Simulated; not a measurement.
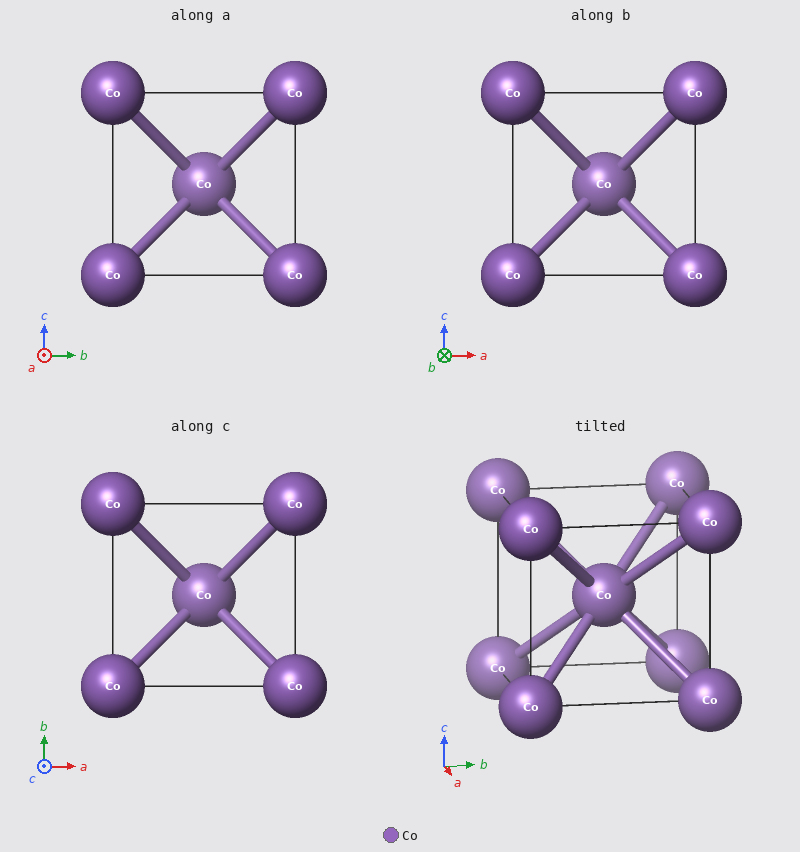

The crystal in a ball-and-stick representation, seen along the a axis, along the b axis, along the c axis and slightly off an axis. Atoms at the boundary of the conventional unit cell (the box) are drawn once for each face, edge or corner they touch.

Lattice parameters: a = 2.6517 Å, b = 2.6517 Å, c = 2.6517 Å, α = 90.000°, β = 90.000°, γ = 90.000°.

**Transcribe the picture into a CIF in P1 with every atom of the cell.**

```cif
data_structure
_symmetry_space_group_name_H-M 'P 1'
_symmetry_Int_Tables_number 1
_cell_length_a 2.6517
_cell_length_b 2.6517
_cell_length_c 2.6517
_cell_angle_alpha 90.000
_cell_angle_beta 90.000
_cell_angle_gamma 90.000
_cell_volume 18.65
loop_
_atom_site_label
_atom_site_type_symbol
_atom_site_fract_x
_atom_site_fract_y
_atom_site_fract_z
_atom_site_occupancy
Co1 Co 0.0000 0.0000 0.0000 1
Co2 Co 0.5000 0.5000 0.5000 1
```

The cell started as a structure type filled with this element by a generator (whether the element takes this form wasn't checked). Earlier steps of the study may have refined or changed the cell and positions. It went into a calculation with the program.

At this level of theory the cell isn't at rest (compressed, at 27 GPa), so its distances can differ from those at equilibrium, the more so the softer the solid.

Timing: the PBEsol equation of state behind this took 3.5 s of wall time on 2 threads (processor not recorded). The program was a development build.
